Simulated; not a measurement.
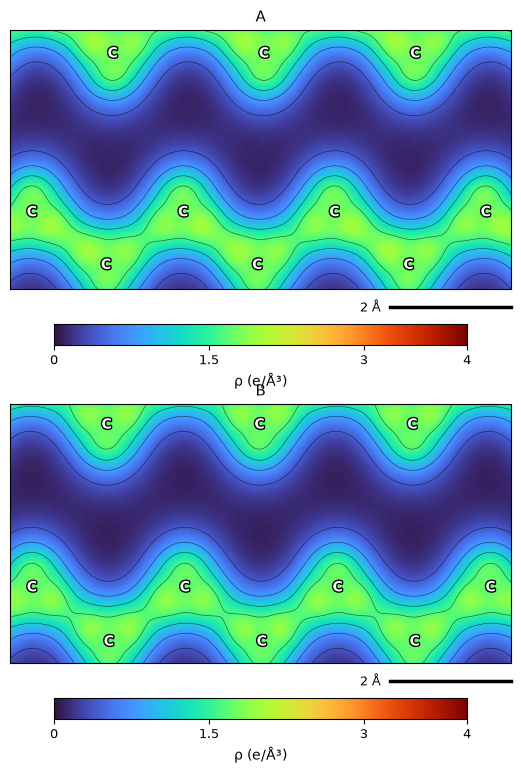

C. The valence pseudo-density of two cells that differ in size and shape, on the (011̄) plane of each (indices in the axes of the calculation cell), at one length scale and on one colour scale; one has 5.3 and the other 5.7 Å³ an atom.

Level of theory: DFT, r2SCAN, plane waves, PAW.

The density is the valence pseudo-density of a PAW calculation; it isn't the true density close to the nuclei.

The larger cell:

```
C
1.0
    -0.01298    1.78495    1.78495
     1.78495   -0.01298    1.78495
     1.78495    1.78495   -0.01298
C
2
Direct
  0.99995 0.99995 0.99995
  0.25005 0.25005 0.25005
```

The smaller cell: a = 2.498 Å, b = 2.498 Å, c = 2.498 Å, α = 58.53°, β = 58.53°, γ = 58.53°.

Q: Which is the denser cell? Describe the effect of the change.

A: Panel A is the smaller cell, by 7 % in volume. From the larger cell to the smaller, the shortest C–C contact goes from 1.54 to 1.50 Å, and the density at its midpoint from 1.7 to 1.8 e/Å³; the pressure goes from −8 to 30 GPa; the Kohn–Sham gap goes from 4.3 eV to 4.4 eV.

Run times: of two timed runs behind this (r2SCAN single point; inputs of 2 atoms), the shorter needed 1.4 s of wall time and the longer 1.5 s, on 2 threads of AMD EPYC 7R13 (Zen 3). The hosts were shared with other jobs. The program was a development build.
